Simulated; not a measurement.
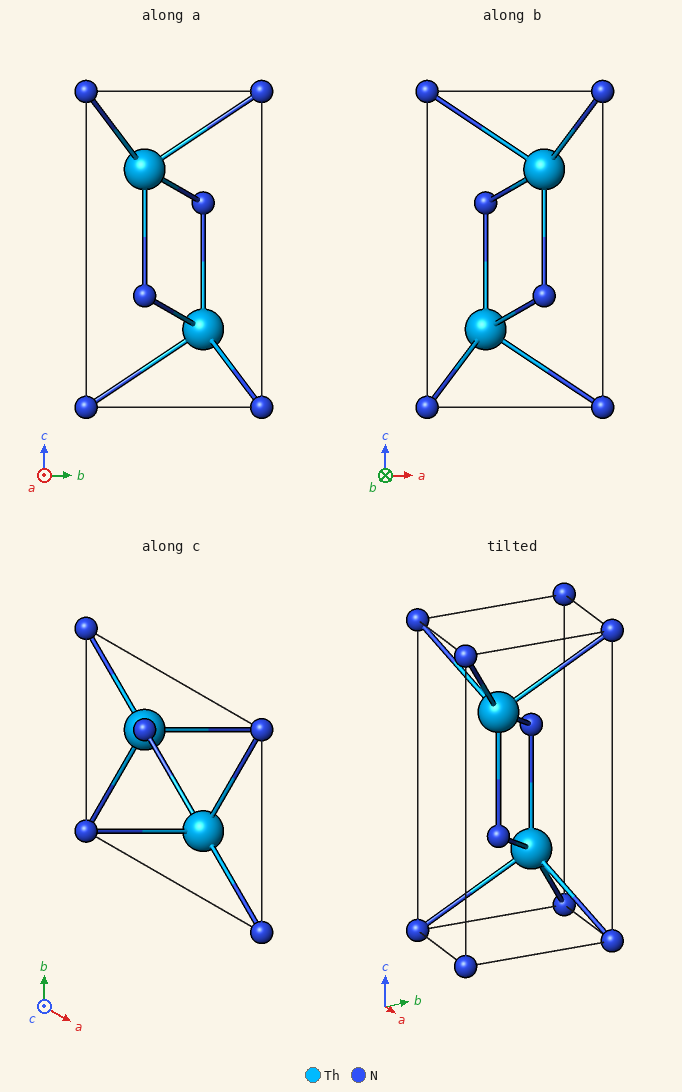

We look at a ball-and-stick model of the crystal along the a axis, along the b axis, along the c axis and slightly off an axis. The edges of the conventional unit cell are marked.

Lattice parameters: a = 4.015 Å, b = 4.015 Å, c = 6.256 Å, α = 90.00°, β = 90.00°, γ = 120.00°. Put a along x and b in the xy plane.

### Give the structure in the form of a POSCAR file, with free fractional coordinates to two decimals.

```
Th N
1.0
     4.015    0.000    0.000
    -2.007    3.477    0.000
     0.000    0.000    6.256
Th N
2 3
Direct
  0.3333 0.6667 0.25
  0.6667 0.3333 0.75
  0.00 0.00 0.00
  0.3333 0.6667 0.65
  0.6667 0.3333 0.35
```

Its origin is a structure type known for this compound. Earlier steps of the study may have refined or changed the cell and positions. An electronic-structure calculation with the program was run on it.

At this level of theory the cell isn't at rest (stretched, at -10 GPa and force components up to 0.7 eV/Å), so its distances can differ from those at equilibrium, the more so the softer the solid.

Cost: the PBE single point behind this (5 atoms in its input) took 1.5 s (wall time) on 4 threads of Arm Neoverse V2, with a peak memory of 0.4 GiB. Command: `dft run input.yaml --threads 4 --pin off --max-ram 8192MiB --backend cpu --events-out ev --progress --plain --runs-dir out`. The host was shared, and the program was a development build.
